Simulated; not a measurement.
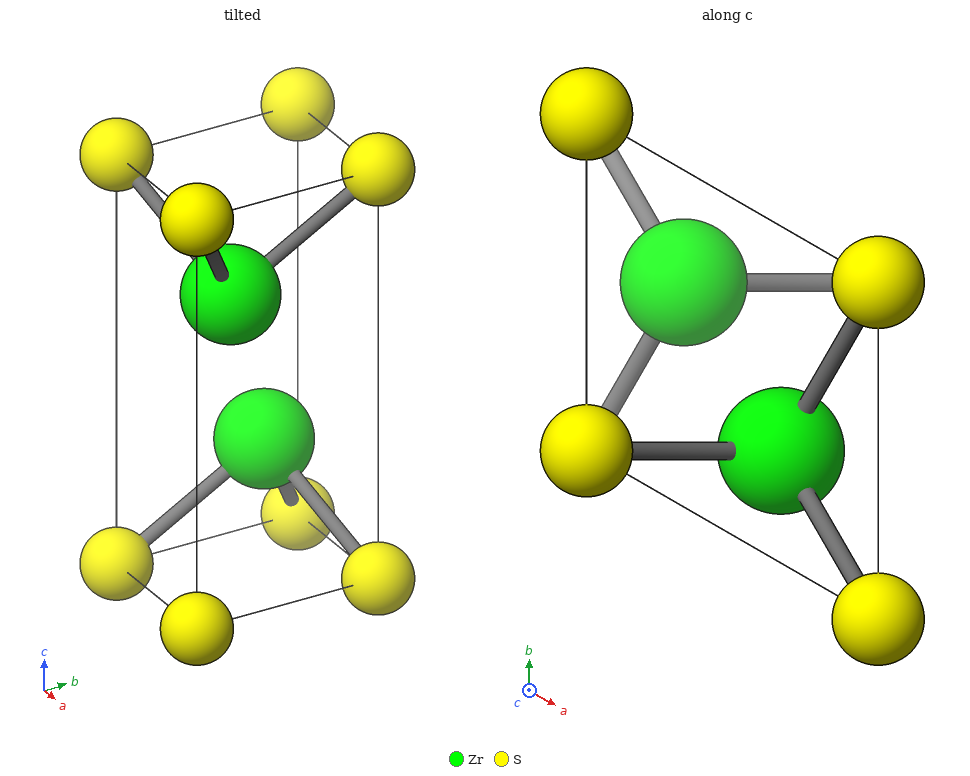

A ball-and-stick rendering, viewed slightly off an axis and along the c axis. One conventional unit cell is framed, with atoms on its boundary repeated. Cell: a = 3.55 Å, b = 3.55 Å, c = 5.60 Å, α = 90.00°, β = 90.00°, γ = 120.00°.

Its origin is a structure type filled with these elements by a generator (whether the compound takes this form wasn't checked). Earlier steps of the study, as a rule a relaxation of our own, may have changed the cell and positions, so they can lie some per cent off the listed ones. It was run through an electronic-structure code as a DFT input.

Notes on the structure:

Answer. The material is Zr₂S. The lattice is primitive hexagonal and the space group P-3m1 (No. 164). Cell content 2 Zr, 1 S; Z = 1. Zr bonds to three S in a trigonal pyramidal arrangement at about 2.6 Å. Each S atom is coordinated by six Zr in an octahedral arrangement at about 2.6 Å. Not all metal-metal contacts are counted. The bonds build Zr2S layers parallel to (001).

Electronic-structure method: DFT PBEsol, scalar-relativistic, plane waves, PAW. Parameters: plane waves to 420 eV, 18×18×8 k-points, Gaussian smearing of 0.1 eV, no spin polarisation.

Is it conducting or gapped at this level?

Answer. A metal: bands cross the Fermi level.

State the Bader charges by element.

Answer. Zr +0.76 e; S -1.53 e.

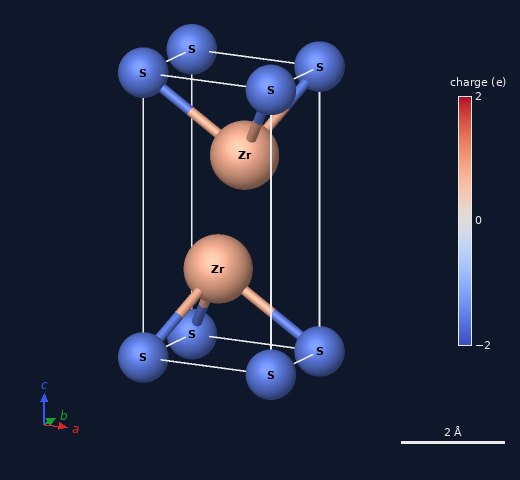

The atoms coloured by those charges. The run's cell of 3 atoms is drawn.

Is the structure in equilibrium?

Answer. No. The largest force is 0.19 eV/Å, on Zr. The pressure is -4.3 GPa, so the cell would contract.

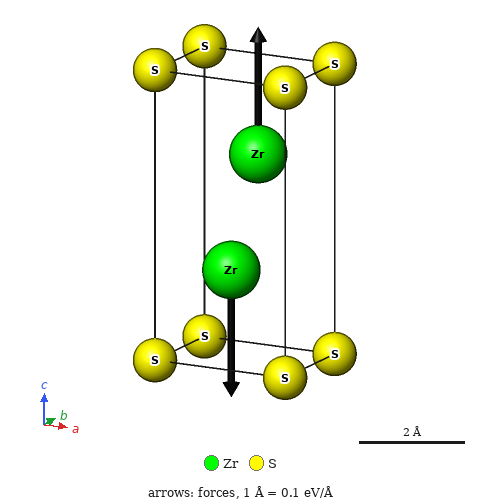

The forces as arrows. The run's cell of 3 atoms is drawn.

Run time: a run of the PBEsol single point behind this (3 atoms in its input) needed 60 s (wall time) on one thread of Arm Neoverse V2, with a peak memory of 0.65 GiB. Launch command: `dft run input.yaml --threads 1 --pin off --max-ram 2560MiB --backend cpu --events-out ev --progress --plain --runs-dir out`. The host was shared, and the program was a development build.
